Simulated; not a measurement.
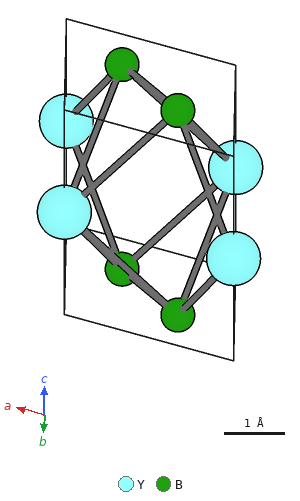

Normal modes of crystalline YB2 (a generated structure), space group P6/mmm (No. 191), at the zone centre. The picture is a ball-and-stick view of the cell of the calculation, seen from a free direction.

The calculation used DFT PBE, scalar-relativistic, plane waves, PAW.

Input
```yaml
crystal:
  lattice:
    - [3.2925507376, 0.0, 0.0]
    - [-1.6462753688, 2.851432582, 0.0]
    - [0.0, 0.0, 3.8653154004]
  atoms:
    - { symbol: "Y", position: [0.0, 0.0, 0.5] }
    - { symbol: B, position: [0.3333333333, 0.6666666667, 0.0] }
    - { symbol: B, position: [0.6666666667, 0.3333333333, 0.0] }
basis:
  ecutwfc: 420
kpoints:
  mp_grid: { grid: [18, 18, 12] }
hamiltonian:
  xc: pbe
scf:
  occupations: { method: fermi_dirac, width: 0.15 }
output:
  eigenvalues: true
phonons:
  method: dfpt
  eigenvectors: true
```

Run as
```bash
dft run input.yaml --threads 1 --pin off --max-ram 2048MiB --backend cpu --events-out ev --progress --plain --runs-dir out
```

The frequencies depend somewhat on the k-mesh and the smearing.

Question: Give the spectrum at this point.

Answer: The calculation's cell holds 3 atoms, so there are 6 optical modes, in 4 levels. The optical modes span E₁u + A₂u + B₁g + E₂g. No level is unstable.

```json
{"level": "1", "symmetry": "E₁u", "frequency (cm⁻¹)": "344", "activity": "infrared-active"}
{"level": "2", "symmetry": "A₂u", "frequency (cm⁻¹)": "361", "activity": "infrared-active"}
{"level": "3", "symmetry": "B₁g", "frequency (cm⁻¹)": "585", "activity": "silent"}
{"level": "4", "symmetry": "E₂g", "frequency (cm⁻¹)": "603", "activity": "Raman-active"}
```

The crystal is a metal, so free carriers screen the infrared response.

The modes drawn as arrows (one member of each degenerate set):

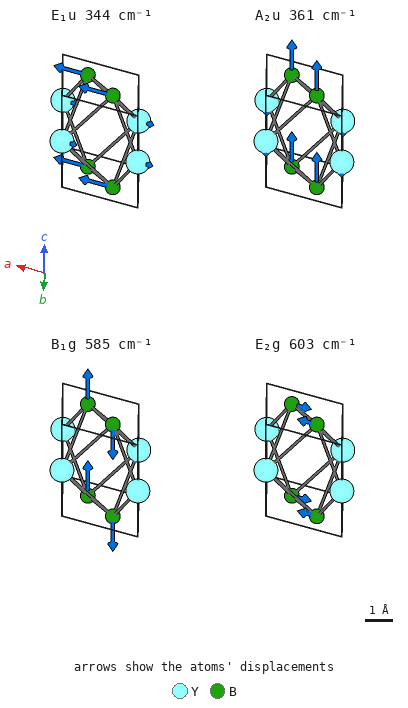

Timing: the PBE phonon run behind this took 93 s of wall time on one thread of Arm Neoverse V2, with a peak memory of 1.1 GiB. The host was shared, so the time is rough. The program was a development build.
